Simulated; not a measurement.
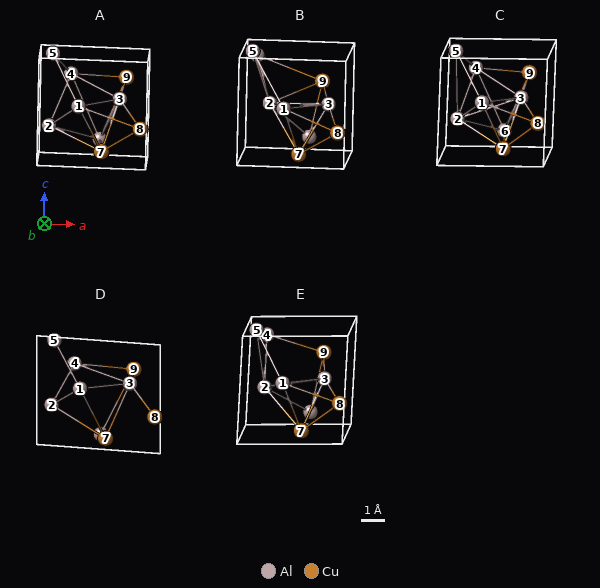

5 geometries from one relaxation of an amorphous cell of composition Al₂Cu (coarse preliminary run), in shuffled order. Style: ball-and-stick. Shown: the cell of the calculation, along the b axis.

Case: atoms packed at random at 1.08 times the crystal's volume.

Computed with DFT PBEsol, scalar-relativistic, plane waves, PAW. Set-up: plane-wave cutoff 420 eV; k-point mesh 3 × 2 × 3; occupations gaussian; smearing width 0.1 eV; mesh shifted by (0, 0.5, 0); no spin polarisation; cell and atoms relaxed; force threshold 0.04 eV/Å; at most 70 steps.

Q: Order the frames from highest to lowest energy.

A: D, A, C, E, B. They are steps 0, 3, 5, 9, 20, at +497 meV per atom, +139 meV per atom, +59.2 meV per atom, +35.3 meV per atom relative to the last. The energy falls by 497 meV per atom in 17 accepted moves (20 points after the start). The largest force component goes from 2.3 to 0.014 eV/Å. Pressure: −1.62 GPa at the start and 0.00 GPa at the end. The line search rejected the trial step at point 13 of the run, counted from 0. At 2 points the geometry stayed and the basis and grid were re-selected for the new cell (energy shift of 3.6 meV per atom at most each time). The atom that moves furthest relative to the cell is Al4 (1.17 Å along [−2 1 1]). By element the largest moves are Al 1.17 Å, Cu 0.75 Å. Cell: a 5.521 → 4.867 Å (−11.8 %), b 5.849 → 6.193 Å (+5.9 %), c 4.788 → 4.797 Å (+0.2 %), α 89.5° → 74.0°, β 94.1° → 88.5°, γ 80.6° → 72.1°. Volume −13.2 %. Near-neighbour distances that change, for instance: Al4–Al6 4.772 → 2.731 Å, Al2–Cu9 4.386 → 2.926 Å, Al3–Al4 4.241 → 2.930 Å, Al3–Al4 (another image) 3.262 → 4.551 Å. New near contacts form, among them: Cu7–Cu9 (3.11 → 2.46 Å). Bond angles that change, for instance: Al4–Al2–Cu7 96.7° → 156.4°, Cu7–Al6–Cu8 101.3° → 147.3°, Al1–Al2–Al4 94.0° → 136.2°.

Limits of the set-up: the k-point mesh may be coarse for a cell with partly filled bands; the periodic images lie only 4.8 Å apart, so the values are limited by the cell's size.

The PBEsol cell relaxation behind this (9 atoms in its input) took 3.1 min of wall time on 2 threads of Intel Xeon at 2.5 GHz (Skylake/Cascade Lake), with a peak memory of 0.45 GiB. Command: `dft run input.yaml --threads 2 --pin off --max-ram 5120MiB --backend cpu --events-out ev --progress --plain --runs-dir out`. The host was shared, and the program was a development build.
